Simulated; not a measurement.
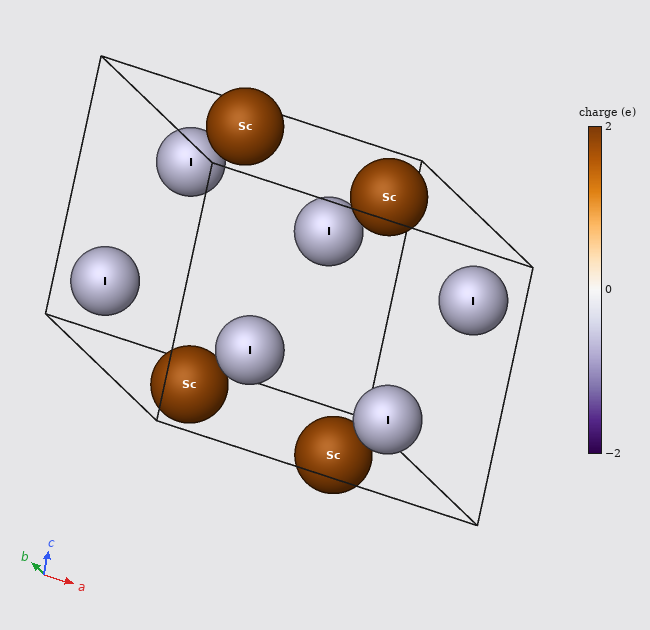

View slightly off an axis, drawn as a spheres-only model. One simulation cell is framed, with atoms on its boundary repeated. The atoms of this ScI3 cell are coloured by their Bader charge.

Level of theory and settings: unnamed code, DFT, PAW plane waves, r2SCAN, a cutoff energy of 500 eV, k-grid 4×5×4, cold smearing of 0.15 eV, no spin polarisation.

Which way does the charge move?

Answer. Most positive: Sc; most negative: I. Charges: about Sc +1.8 e; I -0.6 e.

The geometry is that of a generated cell, made by putting these elements into a known structure type (the compound may or may not exist in this form), without relaxation. The program was used for an electronic-structure calculation on it.

Cost: the run behind this (8 atoms in its input) took 3.7 min of wall time on one thread (processor not recorded). The program was a development build.
